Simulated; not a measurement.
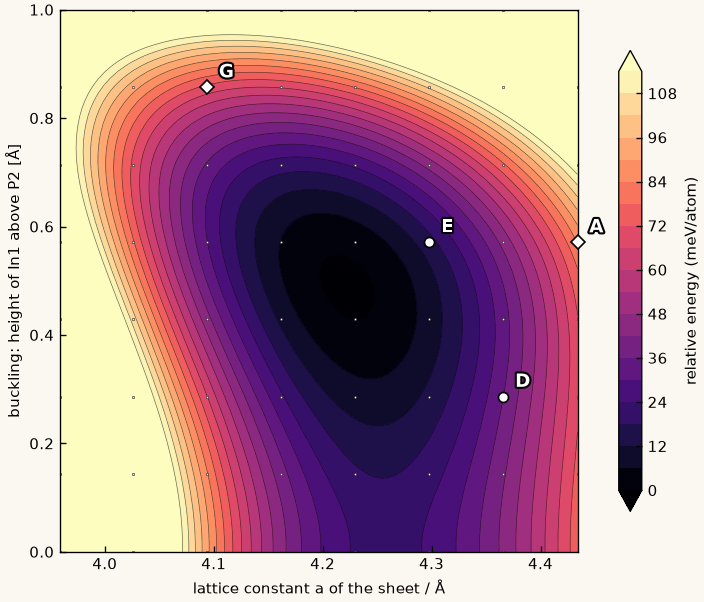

A two-dimensional sheet of InP of the honeycomb type (2 atoms in the cell). The lattice constant and the buckling of a sheet are varied, nothing relaxed. First axis: lattice constant a of the sheet (both vectors scaled alike). Second axis: buckling: height of In1 above P2. The grid has 8 × 8 points. Points are written as (first, second). Energies: meV/atom, counted from the lowest grid point. Computed with an electronic-structure code, DFT PBE, scalar-relativistic, plane waves, PAW. Settings: cutoff 420 eV, k-mesh 9×9×1, gaussian smearing 0.02 eV, no spin polarisation.

In the figure: filled contours, dots at the grid points, one colour for all values above the top of the scale, lettered points. Between grid points the surface is interpolated.

Is A the lowest point of the computed grid?

Answer. No. A lies 84 meV/atom above the lowest grid point, which is at (4.230 Å, 0.429 Å).

Rank the lettered points by energy, lowest first.

Answer. E (16 meV/atom), D (36 meV/atom), G (70 meV/atom), A (84 meV/atom).

PAW datasets: the set soft_1.

The run behind this (2 atoms in its input) took 11 min of wall time on one thread of Arm Neoverse V1. Launch command: `dft run input.yaml --threads 1 --pin off --max-ram 3072MiB --backend cpu --events-out ev --progress --plain --runs-dir out`. The host was shared, so the time is rough. The program was a development build.
